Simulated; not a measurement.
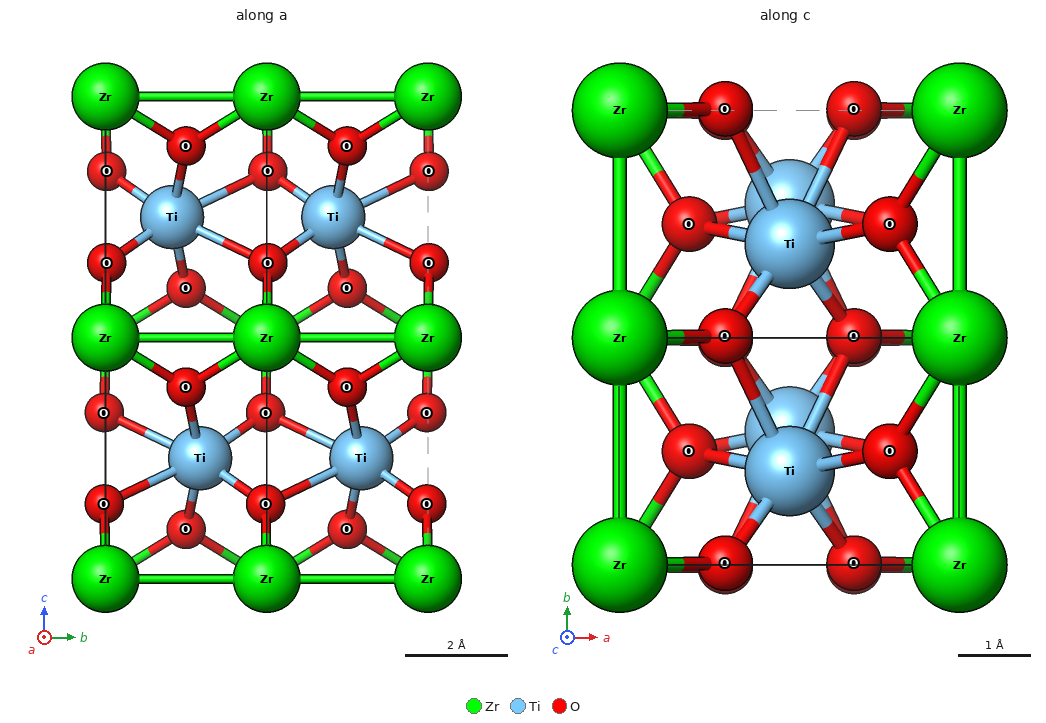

This ball-and-stick model is shown along the a axis and along the c axis. One conventional unit cell is drawn solid; the view covers 1×2×1 cells.

ZrTiO4, space group P2/c (No. 13), a = 4.77 Å, b = 3.19 Å, c = 9.54 Å, α = 90.00°, β = 91.89°, γ = 90.00°.

Results below were computed with an electronic-structure code, DFT PBE, scalar-relativistic, plane waves, PAW; the settings were wavefunction cutoff 420 eV, a 6×8×4 mesh of k-points, Gaussian smearing of 0.02 eV, no spin polarisation.

Is it conducting or gapped at this level?

A semiconductor at this level, with a gap of 2.62 eV, indirect; the smallest direct gap is 2.79 eV.

Its origin is a structure type filled with these elements by a generator (whether the compound takes this form wasn't checked). Earlier steps of the study, as a rule a relaxation of our own, may have changed the cell and positions, so they can lie some per cent off the listed ones. It went into a calculation with the program.

A run of the calculation behind this (12 atoms in its input, 2 SCF iterations) took 25 s of wall time on 4 threads of Arm Neoverse V2, with a peak memory of 0.79 GiB. The host was shared with other jobs. The program was a development build.
